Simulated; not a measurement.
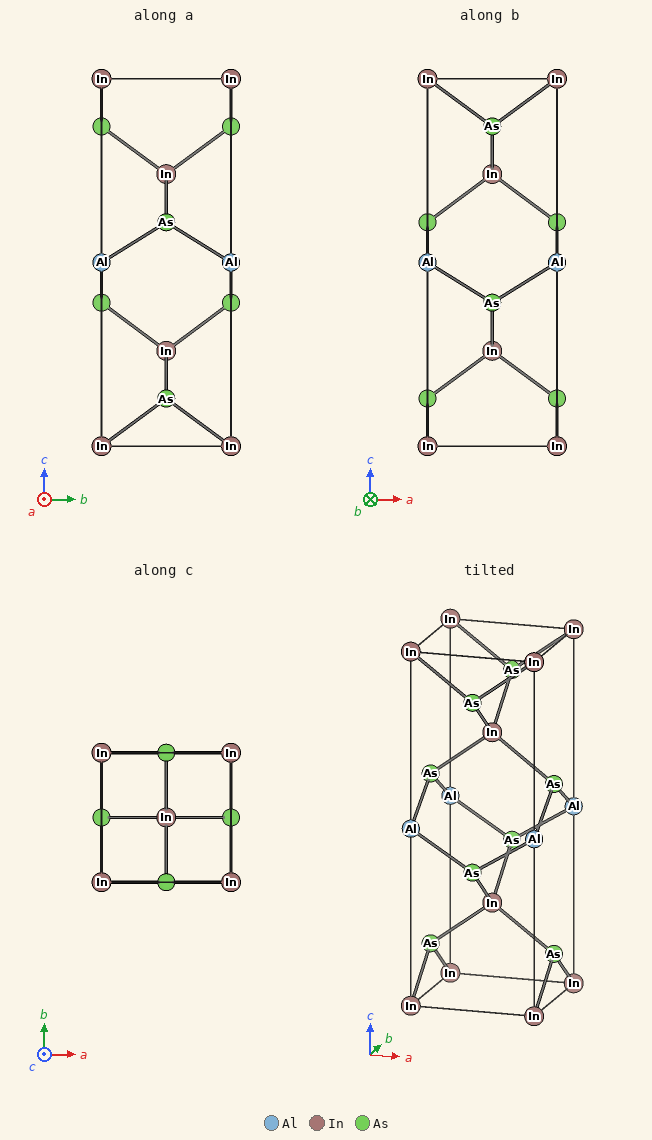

View along the a axis, along the b axis, along the c axis and slightly off an axis, drawn as a ball-and-stick model. Lines trace the edges of the conventional unit cell.

Lattice parameters: a = 4.286 Å, b = 4.286 Å, c = 12.159 Å, α = 90.00°, β = 90.00°, γ = 90.00°.

Question: Convert the drawing into a table of Wyckoff sites, with free fractional coordinates to two decimals.

Answer: Space group P-4m2 (No. 115).
```csv
atom,site,x,y,z
Al,1d,0.00,0.00,0.50
In,1a,0.00,0.00,0.00
In,2f,0.50,0.50,0.26
As,2g,0.50,0.00,0.87
As,2g,0.50,0.00,0.39
```

The starting point was a structure type filled with these elements by a generator (whether the compound takes this form wasn't checked). The structure drawn was relaxed with the program, DFT PBE, scalar-relativistic, plane waves, PAW.

Run time: the PBE cell relaxation behind this (8 atoms in its input) took 9.9 min of wall time on one thread of Intel Xeon at 2.5 GHz (Skylake/Cascade Lake), with a peak memory of 0.9 GiB. The host was shared, so the time is rough. The program was a development build.
